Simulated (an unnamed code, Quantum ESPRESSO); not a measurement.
# honeycomb CdS, layer by layer, part 6 of 7

Wanted: polarisability and band edges of honeycomb CdS, layer by layer.

Quantum ESPRESSO 7.5; plane-wave DFT, PBE, SG15 norm-conserving pseudopotentials; geometry by the unnamed code with PAW datasets.

So far. Step 13 (Potential by pp.x, 2 layers): The slope in the vacuum is 0.100 eV/Å for an applied 0.10 V/Å, as it should be. Step 14 (Band structure, 2 layers: no field): Along this path the valence top lies at Γ and the conduction bottom at Γ.

## Step 16: Geometry from the unnamed code, 3 layers

Level of this step: plane-wave DFT, PBE-D3(BJ), unnamed-code PAW (unnamed code).

System of this step: honeycomb CdS, 3 layers, AA' stacking. The cell holds 6 atoms: 3 S and 3 Cd. Its edges and angles: a = 4.250 Å, b = 4.250 Å, c = 23.600 Å, α = 90.0°, β = 90.0°, γ = 120.0°. It derives from CdS. Vacuum lies along c.

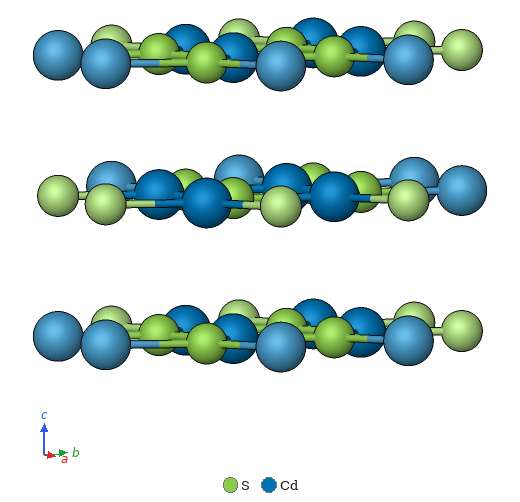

The cell of this step (sulfur green, cadmium blue). 2×2×1 cells are drawn. Some periodic images of atoms are drawn too.

File input.yaml:

```yaml
crystal:
  lattice:
    - [4.25, 0.0, 0.0]
    - [-2.125, 3.6806079661, 0.0]
    - [0.0, 0.0, 23.6]
  atoms:
    - { symbol: S, position: [0.6666666667, 0.3333333333, 0.3601694915] }
    - { symbol: Cd, position: [0.3333333333, 0.6666666667, 0.3601694915] }
    - { symbol: S, position: [0.3333333333, 0.6666666667, 0.5] }
    - { symbol: Cd, position: [0.6666666667, 0.3333333333, 0.5] }
    - { symbol: S, position: [0.6666666667, 0.3333333333, 0.6398305085] }
    - { symbol: Cd, position: [0.3333333333, 0.6666666667, 0.6398305085] }
kpoints:
  mp_grid: { grid: [6, 6, 1] }
hamiltonian:
  xc: pbe
  dispersion: d3bj
scf:
  occupations: { method: fermi_dirac, width: 0.05 }
  convergence: { dr2_threshold: 1.0e-08 }
efield:
  axis: 3
  dipole_correction: true
  ramp_position: 0.97
  ramp_width: 0.04
relax:
  f_tol: 0.01
  cell: { fix: [c, alpha, beta] }
output:
  write_potential: true
  write_density: true
  volumetric_format: npy
```

Command:

```sh
$ dft run input.yaml --threads 4 --pin off --max-ram 8192MiB --backend cpu --events-out ev --progress --plain --runs-dir out
```

Numbers of over 12 decimals in the logs are rounded to 6 here.

Log:

```text
[...]
Crystal: 6 atoms, lattice volume = 369.165 Å³
Basis set: ecut = 420 eV, 7153 PW (Γ), exchange–correlation on 60×60×320 points (8 copies of the dense FFT grid, shifted against one another)
Bands: 47, of which v1, the nominal top of the filled ones, is band 39 counted from 1 (38 counted from 0)
Symmetry: 6 space group operations
k-points: 7 of 36 (time reversal used)
[...]
SCF iter   1: F=—  HF=-27473.839778 eV  |F-HF|=—  |Δ(HF+E_count)|=         —  Δρ=8.72e-4  dr2=4.57e-3  ethr=1.77e-3  p=-0.000 e·Å  D=-2.05e-5 V/Å  ΔV_dip=0.00 eV  dr2_dipole=1.26e-8  V_vac-E_F(+/−)=4.72/4.72 eV  ⟨swp⟩=10.9  Hψ=1536  notcnv=0  defer=1
[...]
SCF iter   8: F=-27473.841940 eV  HF=-27473.841940 eV  |F-HF|=2.01e-9  |Δ(HF+E_count)|=   1.03e-8  Δρ=4.69e-7  dr2=2.21e-9  ethr=1.28e-11  p=-0.000 e·Å  D=-4.68e-6 V/Å  ΔV_dip=0.00 eV  dr2_dipole=7.13e-10  V_vac-E_F(+/−)=4.82/4.82 eV  ⟨swp⟩=8.0  Hψ=1860  notcnv=0
SCF 1 converged in 8 iterations: F = -27473.841940 eV  dr2 = 2.21e-9
[...]
relax step   1: F+E_penalty+E_count = -27473.84193972 eV  Δ(F+E_penalty+E_count) = +0.000e0 eV  max|allowed force component| = 3.416e-1 eV/Å  Δτ_max = 0.0000 Å  P = -0.059 GPa  Ω = 369.165 Å³  fix = [c, alpha, beta]  reactions: c -1.058 GPa  (8 SCF iters, accepted)
Crystal: 6 atoms, lattice volume = 371.680 Å³
Basis set: ecut = 420 eV, 7261 PW (Γ), exchange–correlation on 60×60×320 points (8 copies of the dense FFT grid, shifted against one another)
[...]
SCF iter   8: F=-27473.983034 eV  HF=-27473.983034 eV  |F-HF|=1.73e-9  |Δ(HF+E_count)|=   1.72e-8  Δρ=9.27e-7  dr2=4.55e-9  ethr=1.28e-11  p=0.000 e·Å  D=5.83e-6 V/Å  ΔV_dip=-0.00 eV  dr2_dipole=9.68e-11  V_vac-E_F(+/−)=4.90/4.90 eV  ⟨swp⟩=8.3  Hψ=1920  notcnv=0
SCF 2 converged in 8 iterations: F = -27473.983034 eV  dr2 = 4.55e-9
relax step   2: F+E_penalty+E_count = -27473.98303392 eV  Δ(F+E_penalty+E_count) = -1.411e-1 eV  max|allowed force component| = 3.139e-1 eV/Å  Δτ_max = 0.1947 Å  P = +0.041 GPa  Ω = 371.680 Å³  energy of the carried Pulay correction = -2.282e-4 eV  fix = [c, alpha, beta]  reactions: c -0.848 GPa  (8 SCF iters, accepted)
Crystal: 6 atoms, lattice volume = 377.942 Å³
Basis set: ecut = 420 eV, 7345 PW (Γ), exchange–correlation on 60×60×320 points (8 copies of the dense FFT grid, shifted against one another)
[...]
SCF iter   8: F=-27474.084494 eV  HF=-27474.084494 eV  |F-HF|=5.24e-10  |Δ(HF+E_count)|=   4.04e-8  Δρ=8.21e-7  dr2=5.11e-9  ethr=1.28e-11  p=-0.000 e·Å  D=-2.12e-5 V/Å  ΔV_dip=0.00 eV  dr2_dipole=7.09e-10  V_vac-E_F(+/−)=5.20/5.19 eV  ⟨swp⟩=9.0  Hψ=2001  notcnv=0
SCF 3 converged in 8 iterations: F = -27474.084494 eV  dr2 = 5.11e-9
[...]
relax step   3: F+E_penalty+E_count = -27474.08449369 eV  Δ(F+E_penalty+E_count) = -1.015e-1 eV  max|allowed force component| = 1.351e-1 eV/Å  Δτ_max = 0.1950 Å  P = -0.226 GPa  Ω = 377.942 Å³  energy of the carried Pulay correction = -7.897e-4 eV  fix = [c, alpha, beta]  reactions: c -0.634 GPa  (8 SCF iters, accepted)
[...]
relax step   4: F+E_penalty+E_count = -27474.10539742 eV  Δ(F+E_penalty+E_count) = -2.090e-2 eV  max|allowed force component| = 1.539e-1 eV/Å  Δτ_max = 0.1900 Å  P = +0.531 GPa  Ω = 378.331 Å³  energy of the carried Pulay correction = -8.243e-4 eV  fix = [c, alpha, beta]  reactions: c +0.473 GPa  (9 SCF iters, accepted)
[...]
relax step   5: F+E_penalty+E_count = -27474.12021017 eV  Δ(F+E_penalty+E_count) = -1.481e-2 eV  max|allowed force component| = 3.753e-2 eV/Å  Δτ_max = 0.0584 Å  P = -0.101 GPa  Ω = 385.451 Å³  energy of the carried Pulay correction = -1.451e-3 eV  fix = [c, alpha, beta]  reactions: c +0.017 GPa  (9 SCF iters, accepted)
[...]
relax step   6: F+E_penalty+E_count = -27474.12270093 eV  Δ(F+E_penalty+E_count) = -2.491e-3 eV  max|allowed force component| = 1.983e-3 eV/Å  Δτ_max = 0.0274 Å  P = +0.000 GPa  Ω = 382.938 Å³  energy of the carried Pulay correction = -1.231e-3 eV  fix = [c, alpha, beta]  reactions: c +0.004 GPa  (7 SCF iters, accepted)
[...]
SCF iter   5: F=-27474.123890 eV  HF=-27474.123890 eV  |F-HF|=6.77e-10  |Δ(HF+E_count)|=   8.85e-9  Δρ=2.21e-7  dr2=1.69e-10  ethr=1.00e-12  p=-0.000 e·Å  D=-1.50e-5 V/Å  ΔV_dip=0.00 eV  dr2_dipole=2.82e-11  V_vac-E_F(+/−)=5.10/5.10 eV  ⟨swp⟩=5.6  Hψ=1709  notcnv=0
SCF 7 converged in 5 iterations: F = -27474.123890 eV  dr2 = 1.69e-10
relax step   7: F+E_penalty+E_count = -27474.12389006 eV  Δ(F+E_penalty+E_count) = -1.189e-3 eV  max|allowed force component| = 1.966e-3 eV/Å  Δτ_max = 0.0000 Å  P = -0.002 GPa  Ω = 382.938 Å³  fix = [c, alpha, beta]  reactions: c +0.002 GPa  stress off target by 3.99e-3 GPa on what of the cell is left free  SCF on the basis re-selected at this cell (its energy is not comparable with the rows above)  (5 SCF iters)
[...]
WARN: The output density's exchange-correlation potential varies sharply where the density is thin. Do not read a vacuum level from v_tot or v_xc, or from such a field of the output density. On a cell that repeats whose density bears no net charge and no dipole along the vacuum's axis use v_es (v_loc + v_h of the components); under efield.dipole_correction with no amplitude use v_es + v_field, which holds any externa [...]
SCF converged after 5 iterations
an eigenvalue changed by more than its tolerance at an iteration that met the thresholds in force, so the SCF went on 1 time: the last check found none over its tolerance
Free energy (F): -27474.123890 eV
[...]
Internal energy: -27474.123890 eV  (E = F + TS)
E sigma→0 (E₀):  -27474.123890 eV
Entropy (-TS):   -0.000000 eV (-0.000 meV/atom)
Fermi energy:    -0.196558 eV
Dipole field:    D = -0.000010 V/Å  (p = -0.000021 e·Å, saw-weighted, corrected)
Work function:   Φ+ = 5.1049 eV   Φ− = 5.1047 eV
[...]
--- Forces (eV/Å), atoms counted from 1 ---
  atom   1  S      0.00000000     0.00000000    -0.00058059
  atom   2  Cd     0.00000000    -0.00000000    -0.00149909
  atom   3  S      0.00000000    -0.00000000    -0.00048215
  atom   4  Cd     0.00000000     0.00000000    -0.00004734
  atom   5  S      0.00000000     0.00000000     0.00064197
  atom   6  Cd    -0.00000000    -0.00000000     0.00196598
  max |Σ_I F_I| component: 1.21e-6 eV/Å
--- Stress (GPa, compression-positive) ---
       -0.003985       0.000000       0.000000
        0.000000      -0.003985       0.000000
        0.000000       0.000000       0.002281
  P = ⅓ Tr σ = -0.0019 GPa (-0.019 kbar)
--- Band table (eV; the first three rows and the last of 7) ---
  k-point 0: bands = [... 35 lower, -1.1985, -1.1985, -1.0253, -1.0253, 0.5019, 1.0786, 1.4251, 4.4090, ... 4 higher]
  k-point 1: bands = [... 35 lower, -1.5985, -1.5281, -1.3038, -1.0415, 1.6200, 1.8794, 2.1393, 4.2823, ... 4 higher]
  k-point 2: bands = [... 35 lower, -2.1057, -1.8204, -1.3787, -1.2087, 2.2729, 2.6977, 2.7630, 4.1631, ... 4 higher]
  k-point 6: bands = [... 35 lower, -2.9201, -1.8623, -1.7992, -0.9903, 3.8262, 4.2061, 4.2182, 4.2696, ... 4 higher]
--- Relaxed structure (6 steps of the walk, 6 accepted, 1 SCFs on fresh bases) ---
[...]
cell:  # Å, volume = 382.9378 Å³
    - [4.328553, 0, 0]
    - [-2.164277, 3.748637, 0]
    - [0, 0, 23.6]
  atoms:
    - { symbol: S, position: [0.666667, 0.333333, 0.373992] }
    - { symbol: Cd, position: [0.333333, 0.666667, 0.381803] }
    - { symbol: S, position: [0.333333, 0.666667, 0.500002] }
    - { symbol: Cd, position: [0.666667, 0.333333, 0.500004] }
    - { symbol: S, position: [0.666667, 0.333333, 0.626007] }
    - { symbol: Cd, position: [0.333333, 0.666667, 0.618191] }
```

Elapsed: 21 s, on 4 threads of Arm Neoverse V1, shared host; peak memory 0.72 GiB; 78 s of CPU time.

The steps of the relaxation:

```tsv
step	energy less that of the first step (eV)	largest force component (eV/Å)	pressure (GPa)	volume (Å³)
1	0.0000	0.3416	-0.06	369.16
2	-0.1411	0.3139	0.04	371.68
3	-0.2426	0.1351	-0.23	377.94
4	-0.2635	0.1539	0.53	378.33
5	-0.2783	0.0375	-0.10	385.45
6	-0.2808	0.0020	0.00	382.94
7*	-0.2820	0.0020	0.00	382.94
```

Relaxation steps marked * repeat the geometry before them on a plane-wave basis chosen anew for their cell, so energy and pressure can jump there.

Forces are held to the 6 operations that the run works with; a distortion that breaks them can't arise in this run.

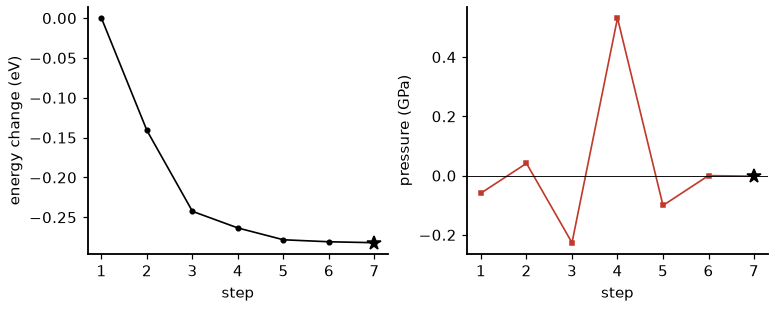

Energy and pressure along the relaxation. Stars mark steps on a basis chosen anew.

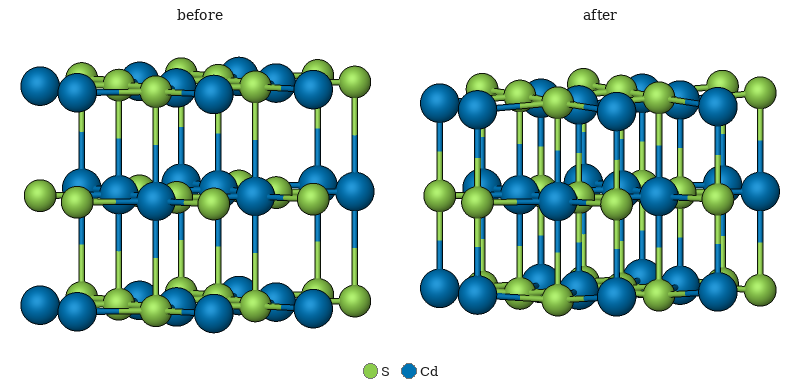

The structure before and after the relaxation, drawn at the same scale.

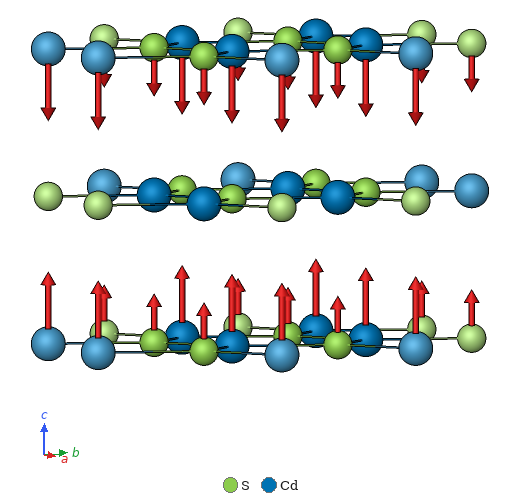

Displacements in the relaxation, exaggerated, measured against the changing cell; the longest in the cell stands for 0.51 Å. 2×2×1 cells are drawn. Some periodic images of atoms are drawn too.

```tsv
cell as run	before	after	change
a (Å)	4.250	4.329	+1.8 %
b (Å)	4.250	4.329	+1.8 %
```

The atoms that moved most (Å, along periodic axes as changes of fractional coordinates times the final cell, across vacuum about the mean position):

```tsv
atom	dx	dy	dz	length
Cd6	0.000	0.000	-0.511	0.511
Cd2	0.000	0.000	0.511	0.511
S5	0.000	0.000	-0.326	0.326
S1	0.000	0.000	0.326	0.326
```

Final coordinates:

```cif
data_structure
_symmetry_space_group_name_H-M 'P 1'
_symmetry_Int_Tables_number 1
_cell_length_a 4.3286
_cell_length_b 4.3286
_cell_length_c 23.6000
_cell_angle_alpha 90.000
_cell_angle_beta 90.000
_cell_angle_gamma 120.000
_cell_volume 382.94
loop_
_atom_site_label
_atom_site_type_symbol
_atom_site_fract_x
_atom_site_fract_y
_atom_site_fract_z
_atom_site_occupancy
S1 S 0.66667 0.33333 0.37399 1
Cd2 Cd 0.33333 0.66667 0.38180 1
S3 S 0.33333 0.66667 0.50000 1
Cd4 Cd 0.66667 0.33333 0.50000 1
S5 S 0.66667 0.33333 0.62601 1
Cd6 Cd 0.33333 0.66667 0.61819 1
```

Read from the output:

- free energy: -27474.1239 eV
- Fermi energy: -0.1966 eV
- gap by band count: 1.492 eV
- dipole along the normal: -2.07e-5 e·Å
- vacuum level at the upper face over a Fermi level inside the gap: 5.105 eV
- vacuum level at the lower face over a Fermi level inside the gap: 5.105 eV

## Step 17: Self-consistent run, 3 layers: no field

Level of this step: plane-wave DFT, PBE, SG15 norm-conserving pseudopotentials (Quantum ESPRESSO 7.5).

File n3.f0.in:

```
&control
  prefix = 'n3.f0'
  outdir = './out'
  pseudo_dir = './pseudo'
  calculation = 'scf'
  tprnfor = .true.
  tefield = .true.
  dipfield = .true.
/
&system
  ibrav = 0
  nat = 6
  ntyp = 2
  ecutwfc = 60
  ecutrho = 240
  occupations = 'smearing'
  smearing = 'fd'
  degauss = 0.004
  edir = 3
  emaxpos = 0.97
  eopreg = 0.04
  eamp = 0.0
  nbnd = 43
/
&electrons
  conv_thr = 1e-09
  mixing_beta = 0.4
  electron_maxstep = 120
  mixing_mode = 'plain'
/
ATOMIC_SPECIES
  S   32.0600  S_ONCV_PBE-1.2.upf
  Cd  112.4140  Cd_ONCV_PBE-1.2.upf
CELL_PARAMETERS angstrom
  4.32855337374588 0.00000000000000 0.00000000000000
  -2.16427668687294 3.74863718330077 0.00000000000000
  0.00000000000000 0.00000000000000 23.60000000000000
ATOMIC_POSITIONS crystal
  S   0.666666666667 0.333333333333 0.373992401001
  Cd  0.333333333333 0.666666666667 0.381803100320
  S   0.333333333333 0.666666666667 0.500002243821
  Cd  0.666666666667 0.333333333333 0.500004188895
  S   0.666666666667 0.333333333333 0.626007497698
  Cd  0.333333333333 0.666666666667 0.618190568264
K_POINTS automatic
  6 6 1 0 0 0
```

Command:

```sh
$ OMP_NUM_THREADS=1 mpirun -n 4 pw.x -nk 2 -in n3.f0.in > n3.f0.out
```

Log:

```text
[banner, memory and clock lines left out]
Program PWSCF v.7.5 starts
[...]
number of electrons       =        78.00
     number of Kohn-Sham states=           43
     kinetic-energy cutoff     =      60.0000  Ry
     charge density cutoff     =     240.0000  Ry
[...]
number of k points=    20  Fermi-Dirac smearing, width (Ry)=  0.0040
[...]
Dense  grid:   162201 G-vectors     FFT dimensions: (  45,  45, 225)
[...]
negative rho (up, down):  2.590E-04 0.000E+00
[...]
Starting wfcs are random
[...]
negative rho (up, down):  2.368E-05 0.000E+00
[...]
estimated scf accuracy    <       0.48096877 Ry
[...]
negative rho (up, down):  8.030E-06 0.000E+00
[...]
estimated scf accuracy    <       0.02301036 Ry
[...]
negative rho (up, down):  3.884E-06 0.000E+00
[...]
estimated scf accuracy    <       0.00818936 Ry
[...]
negative rho (up, down):  8.165E-08 0.000E+00
[...]
estimated scf accuracy    <       0.00251773 Ry
[...]
negative rho (up, down):  2.404E-08 0.000E+00
[...]
estimated scf accuracy    <       0.00009288 Ry
[...]
estimated scf accuracy    <       0.00001548 Ry
[...]
estimated scf accuracy    <       0.00001110 Ry
[...]
estimated scf accuracy    <       0.00000312 Ry
[...]
estimated scf accuracy    <       0.00000026 Ry
[...]
estimated scf accuracy    <       0.00000015 Ry
[...]
Total length         42.8136 bohr
[...]
estimated scf accuracy    <          3.7E-09 Ry
[...]
Computed dipole along edir(3) :
        Dipole               -0.0000 Ry au,         -0.0000 Debye
        Dipole field         -0.0000 Ry au,
        Potential amp.        0.0000 Ry
        Total length         42.8136 bohr
[...]
the Fermi energy is     0.1266 ev
!    total energy              =    -994.19347462 Ry
     estimated scf accuracy    <          8.6E-10 Ry
     smearing contrib. (-TS)   =      -0.00000002 Ry
     internal energy E=F+TS    =    -994.19347460 Ry
[...]
one-electron contribution =   -4806.77908274 Ry
     hartree contribution      =    2389.23372992 Ry
     xc contribution           =     -96.79630633 Ry
     ewald contribution        =    1520.14818455 Ry
     electric field correction =       0.00000000 Ry
     convergence has been achieved in  12 iterations
[...]
Total force =     0.007206     Total SCF correction =     0.000084
[...]
```

Numbers from this step:

- free energy: -13526.6913 eV
- Fermi energy: 0.1266 eV
- dipole along the normal: 0 e·Å
- valence top, on the run's zero: -0.6711 eV
- conduction bottom, on the run's zero: 0.8167 eV
- gap by band count: 1.488 eV

## Step 18: Potential by pp.x, 3 layers

File n3.f0.pot.in:

```
&inputpp
  prefix = 'n3.f0'
  outdir = './out'
  filplot = 'n3.f0.pot.dat'
  plot_num = 11
/
```

Command:

```sh
$ OMP_NUM_THREADS=1 mpirun -n 4 pp.x -in n3.f0.pot.in > n3.f0.pot.out
```

Numbers from this step:

- slope of the potential above: 2.92e-5 eV/Å
- upper vacuum line continued to the top atoms, over the valence top: 5.904 eV
- slope of the potential below: -1.98e-5 eV/Å
- lower vacuum line continued to the bottom atoms, over the valence top: 5.904 eV
- vacuum level at the upper face over the valence top of the mesh: 5.905 eV
- vacuum level at the lower face over the valence top of the mesh: 5.904 eV

## Step 19: SCF with pw.x, 3 layers: field 0.1 V/Å

n3.f1.in is the input of step 17 with these lines changed:

```diff
@@ -1,3 +1,3 @@
 &control
-  prefix = 'n3.f0'
+  prefix = 'n3.f1'
   outdir = './out'
@@ -21,3 +21,3 @@
   eopreg = 0.04
-  eamp = 0.0
+  eamp = 0.00194469
   nbnd = 43
@@ -29,2 +29,3 @@
   mixing_mode = 'plain'
+  startingpot = 'file'
 /
```

Command:

```sh
$ cp -r out/n3.f0.save out/n3.f1.save
$ OMP_NUM_THREADS=1 mpirun -n 4 pw.x -nk 2 -in n3.f1.in > n3.f1.out
```

Log:

```text
[banner, memory and clock lines left out]
Program PWSCF v.7.5 starts
[...]
number of electrons       =        78.00
     number of Kohn-Sham states=           43
     kinetic-energy cutoff     =      60.0000  Ry
     charge density cutoff     =     240.0000  Ry
[...]
number of k points=    20  Fermi-Dirac smearing, width (Ry)=  0.0040
[...]
Dense  grid:   162201 G-vectors     FFT dimensions: (  45,  45, 225)
     The initial density is read from file :
[...]
Starting wfcs are random
[...]
estimated scf accuracy    <       0.00732477 Ry
[...]
estimated scf accuracy    <       0.01608952 Ry
[...]
estimated scf accuracy    <       0.00002329 Ry
[...]
estimated scf accuracy    <       0.00000414 Ry
[...]
estimated scf accuracy    <       0.00000013 Ry
[...]
estimated scf accuracy    <       0.00000003 Ry
[...]
estimated scf accuracy    <          4.7E-09 Ry
[...]
Computed dipole along edir(3) :
        Dipole                0.1274 Ry au,          0.3238 Debye
        Dipole field          0.0006 Ry au,
        E field amplitude [Ha a.u.]:  1.9447E-03
        Potential amp.        0.1135 Ry
        Total length         42.8136 bohr
[...]
the Fermi energy is     0.1426 ev
!    total energy              =    -994.19372222 Ry
     estimated scf accuracy    <          2.9E-10 Ry
     smearing contrib. (-TS)   =      -0.00000002 Ry
     internal energy E=F+TS    =    -994.19372220 Ry
[...]
one-electron contribution =   -4806.77616327 Ry
     hartree contribution      =    2389.23090475 Ry
     xc contribution           =     -96.79623171 Ry
     ewald contribution        =    1520.14818455 Ry
     electric field correction =      -0.00041652 Ry
     convergence has been achieved in   8 iterations
[...]
Total force =     0.007988     Total SCF correction =     0.000039
[...]
```

Read from the output:

- free energy: -13526.6947 eV
- Fermi energy: 0.1426 eV
- dipole along the normal: 0.06741 e·Å
- valence top, on the run's zero: -0.6536 eV
- conduction bottom, on the run's zero: 0.8304 eV
- gap by band count: 1.484 eV

## Step 20: Potential by pp.x, 3 layers

File n3.f1.pot.in:

```
&inputpp
  prefix = 'n3.f1'
  outdir = './out'
  filplot = 'n3.f1.pot.dat'
  plot_num = 11
/
```

Command:

```sh
$ OMP_NUM_THREADS=1 mpirun -n 4 pp.x -in n3.f1.pot.in > n3.f1.pot.out
```

Read from the output:

- slope of the potential above: 0.1000 eV/Å
- upper vacuum line continued to the top atoms, over the valence top: 5.825 eV
- slope of the potential below: 0.09998 eV/Å
- lower vacuum line continued to the bottom atoms, over the valence top: 5.982 eV

The slope in the vacuum is 0.100 eV/Å for an applied 0.10 V/Å, as it should be.

(Part 6 of 7 ends here.)

[Logs are printed without paths, hosts, clocks, repeated set-up lines and the standing remarks that a program may print on its own settings, such as how far it seeks lower states.]

[Hosts, paths, dates, database ids (printed as entryN), source tags and the programs' standing remarks are cut or masked in the printed files.]

[Maps of the electrostatic potential energy from the unnamed code leave out the sawtooth potential of an applied field or a dipole correction, so their vacuum need not be flat; planar profiles and work functions include it.]
